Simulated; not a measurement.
Geometry relaxation, with input and output: Co2Si (part 1 of 3)

Co2Si (Pnma, 12 atoms in the cell), computed with DFT, PBE, plane-wave PAW, default files, scalar-relativistic, spin-polarised.

Its volume is 1.06 times that of the source entry. It belongs to a series of runs on one base structure; here: volume scaled by 1.06, ions relaxed. Figures and captions count atoms from 1; the log counts them from 0 in places.

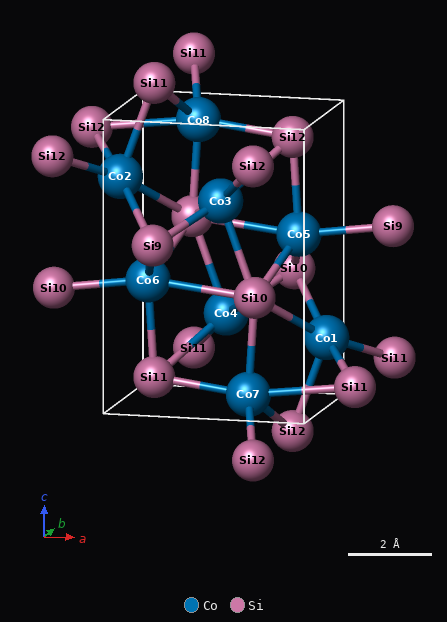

*The input geometry (ball-and-stick view of the cell of the calculation, seen slightly off an axis; bonded neighbours outside the cell are drawn too; atoms are numbered from 1 in the order of the input).*

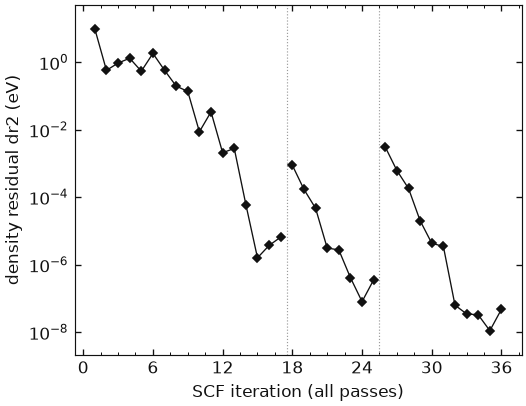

*Convergence of the self-consistent field: density residual dr2 against the SCF iteration. The dotted lines part the SCF passes of the relaxation: geometry steps, rejected trials and re-solves on a re-selected basis.*

The passes take 17, 8 and 11 iterations.

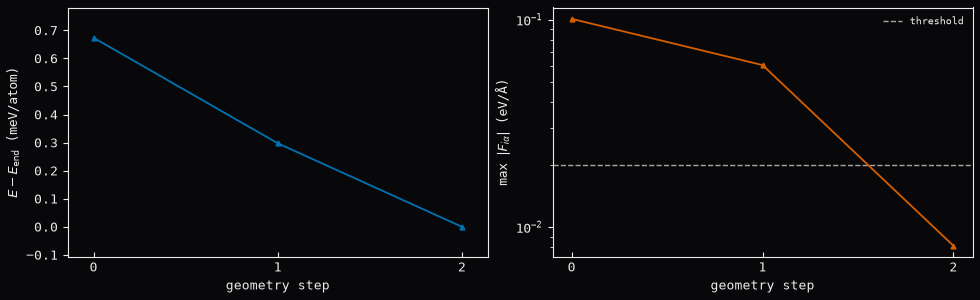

*Progress of the relaxation, step by step (the first geometry is step 0 here and step 1 in the log).*

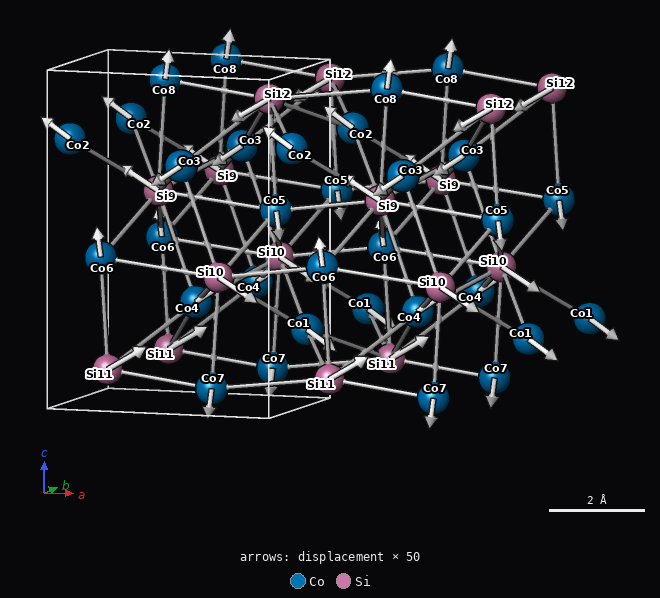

*The starting structure with the displacements as white arrows, magnified 50 times (ball-and-stick view of the cell of the calculation, repeated 2 × 2 × 1, seen slightly off an axis).*

After 2 geometry steps the energy has fallen by 0.7 meV per atom. The largest force component goes from 0.1 to 0.0081 eV/Å. The largest moves, 0.021 Å, are those of Si9, Si10, Si11 and Si12. By element the largest moves are Si 0.021 Å, Co 0.017 Å. The lattice vectors keep their values. Distances before and after: Co5–Si9 2.681 → 2.703 Å, Co1–Si12 2.495 → 2.507 Å, Co5–Si10 2.352 → 2.346 Å, Co5–Si12 2.393 → 2.398 Å. The space group stays Pnma (No. 62). (Atoms are counted from 1 in the order of the input.)

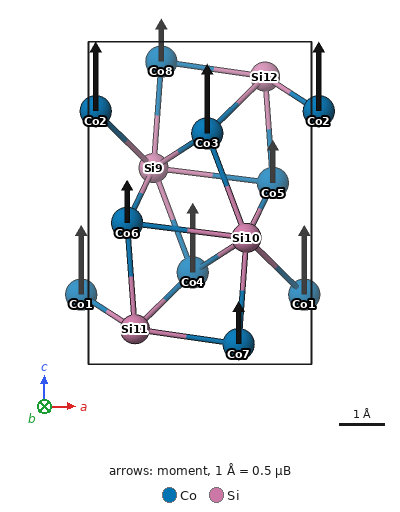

*Magnetic moments of the sites as black arrows (ball-and-stick view of the cell of the calculation, along the b axis; atoms are numbered from 1 in the order of the input); small moments hardly show. The run is collinear, so the axis drawn is arbitrary.*

Site moments: Co1, Co2, Co3, Co4 (0.78 μB); Co5, Co6, Co7, Co8 (0.49 μB). They are counted near the atoms and needn't add up to the moment of the cell.

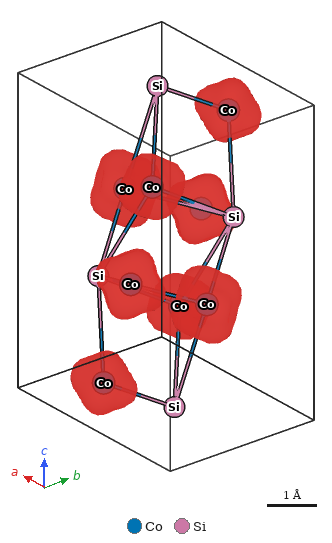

*Isosurfaces of the spin density (up minus down) at +0.1 (red) and −0.1 e/Å³ (blue), seen at an oblique angle. Sticks mark near contacts. The outline is the cell set on symmetry axes.*

The cell of the calculation (12 atoms) carries 4.6 μB net. Only one sign reaches the isovalue. In a PAW calculation such maps are meaningful between the atoms, not at the nuclei.

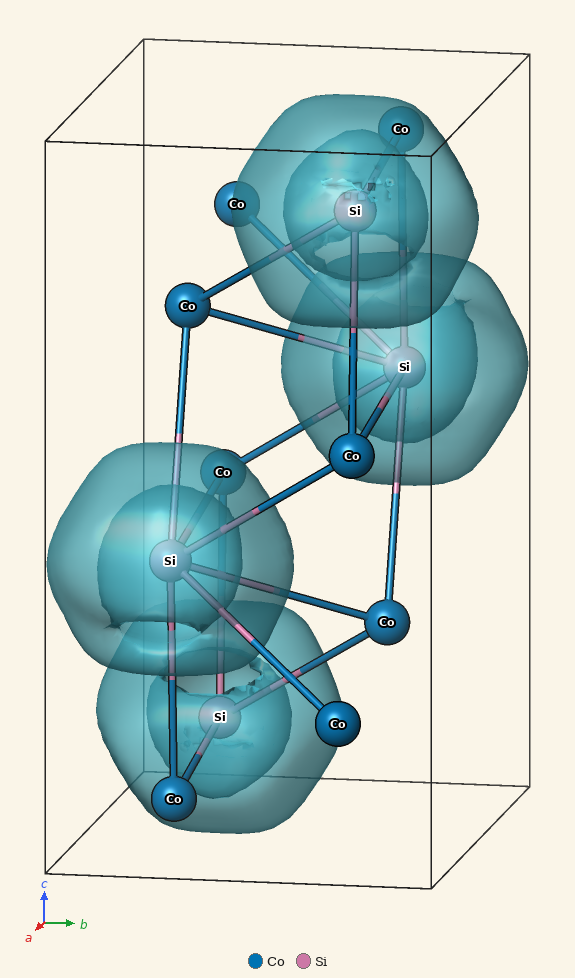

*Isosurface of the electron localisation function at 0.55 (cyan), seen slightly off an axis. Only the valence region is drawn (cores and ρ < 0.01 e/Å³ removed). Sticks mark near contacts. The outline is the cell set on symmetry axes.*

Values along some short contacts: Co–Si (2.35 Å): the ELF is about 0.45 at the midpoint. Co–Si (2.39 Å): the ELF is about 0.45 at the midpoint.

These pictures come from the run below.

The input:
```yaml
crystal:
  lattice:
    - [5.0144558607, 0.0, 0.0]
    - [0.0, 3.8113127302, 0.0]
    - [0.0, 0.0, 7.2484275546]
  atoms:
    - { symbol: Co, position: [0.9646974792, 0.75, 0.2168555438], spin: 3.0 }
    - { symbol: Co, position: [0.0353025208, 0.25, 0.7831444562], spin: 3.0 }
    - { symbol: Co, position: [0.5353025208, 0.25, 0.7168555438], spin: 3.0 }
    - { symbol: Co, position: [0.4646974792, 0.75, 0.2831444562], spin: 3.0 }
    - { symbol: Co, position: [0.8262818416, 0.75, 0.5637949861], spin: 3.0 }
    - { symbol: Co, position: [0.1737181584, 0.25, 0.4362050139], spin: 3.0 }
    - { symbol: Co, position: [0.6737181584, 0.25, 0.0637949861], spin: 3.0 }
    - { symbol: Co, position: [0.3262818416, 0.75, 0.9362050139], spin: 3.0 }
    - { symbol: Si, position: [0.2953262764, 0.75, 0.6067466926] }
    - { symbol: Si, position: [0.7046737236, 0.25, 0.3932533074] }
    - { symbol: Si, position: [0.2046737236, 0.25, 0.1067466926] }
    - { symbol: Si, position: [0.7953262764, 0.75, 0.8932533074] }
magnetization:
  spin_polarized: true
kpoints:
  mp_grid: { grid: [9, 12, 6] }
scf:
  occupations: { method: fermi_dirac, width: 0.05 }
hamiltonian:
  xc: pbe
  pseudopotentials: { kind: paw }
output:
  forces: true
  stress: true
  populations: true
  efg: { quadrupole_moments_barn: { Co: 0.42 }, contact_densities: true }
  write_density: true
  write_potential: true
  elf: true
  volumetric_format: npy
relax:
  f_tol: 0.02
  max_steps: 60
```

Run as:
```bash
dft run input.yaml --threads 4 --pin off --max-ram 8192MiB --backend cpu --events-out ev --progress --plain --runs-dir out
```

Output:
```
Warning: output.stress: scf.convergence.dr2_threshold = 1e-7 eV (the SCF's general default) is looser than the 1.2e-9 eV advised for a printed stress (1e-10 eV for each atom of the cell: 12). What an SCF threshold leaves in a stress goes as its square root, and in the free energy as the threshold itself, and one threshold admits the most on a small cell: of the crystals measured, under no hybrid functional and no lock of the moments, on runs that ended without the residual-converged pass, on stresses that held no estimate of that error, the worst erred by over 100 MPa in a component at 1e-7 eV an atom and by under 5 at 1e-10. Every solve of this run answers to scf.convergence.dr2_threshold, and the tensor of one is reported: a single SCF on the reported geometry and on this run's grids (its basis.xc_grid and basis.ecutrho_ratio typed), with scf.convergence.dr2_threshold at 1.2e-9 eV or tighter, prints it and tightens no other solve. Else set scf.convergence.dr2_threshold to 1.2e-9 eV or tighter. The threshold is an SCF's pass mark: one that does not reach it within its budget of iterations ends unconverged, or closes short of it on a stop that the run arms, and scf.convergence.dr2_threshold's page says what that costs each kind of run
Engine: dft, x86_64-unknown-linux-gnu
Pseudopotentials: kind: paw
Pseudopotential: Co, paw, valence charge 17, recommended cutoff 420 eV (normal), Co.paw
Pseudopotential: Si, paw, valence charge 4, recommended cutoff 420 eV (normal), Si.paw
Functional definition: PBE
  parameter kappa = 0.804
  parameter beta = 0.06672455060314922
  exchange = pbe_x(kappa = kappa, mu = beta*pi^2/3)
  correlation = pbe_c(beta = beta)
Crystal: 12 atoms, lattice volume = 138.529 Å³
Basis set: ecut = 420 eV, 2713 PW (Γ), exchange–correlation on 72×54×100 points (8 copies of the dense FFT grid, shifted against one another)
Bands: 106, of which v1, the nominal top of the filled ones, is band 76 counted from 1 (75 counted from 0)
Symmetry: 8 space group operations
Space group: Pnma (ITA 62), of the structure as read, at distance tolerance 5.2e-5 Å
Magnetic group: BNS 62.441 (UNI 539), of the structure as read, at distance tolerance 5.2e-5 Å
k-points: 140 of 648
Non-local potential: Co, projectors of the file, l = 0: 3, l = 1: 2, l = 2: 3, l = 3: 1
Non-local potential: Si, projectors of the file, l = 0: 2, l = 1: 2, l = 2: 2
PAW form: soft (Blöchl's): semilocal exchange-correlation on the pseudo side does not see the compensation charge
PAW one-centre angular grid: Co, 590 points (default); XC on 64 Gauss nodes
PAW one-centre angular grid: Si, 110 points (default); XC on 64 Gauss nodes
Initial density: superposition of atomic densities (chi_scale 0.1, normalization cell)
Starting moments: Σ|m| = 24 μB on 8 of 12 sites
Initial wavefunctions: pseudopotential atomic-orbital guess
Functional: x = pbe(κ = 0.804, μ = 0.2195149727645171), c = pbe(β = 0.06672455060314922)
```

Cost: the run behind this (12 atoms in its input) took 3.7 min of wall time on 4 threads of Intel Xeon Platinum 8488C (Sapphire Rapids), with a peak memory of 3.2 GiB. The host was shared with other jobs. The program was a development build.
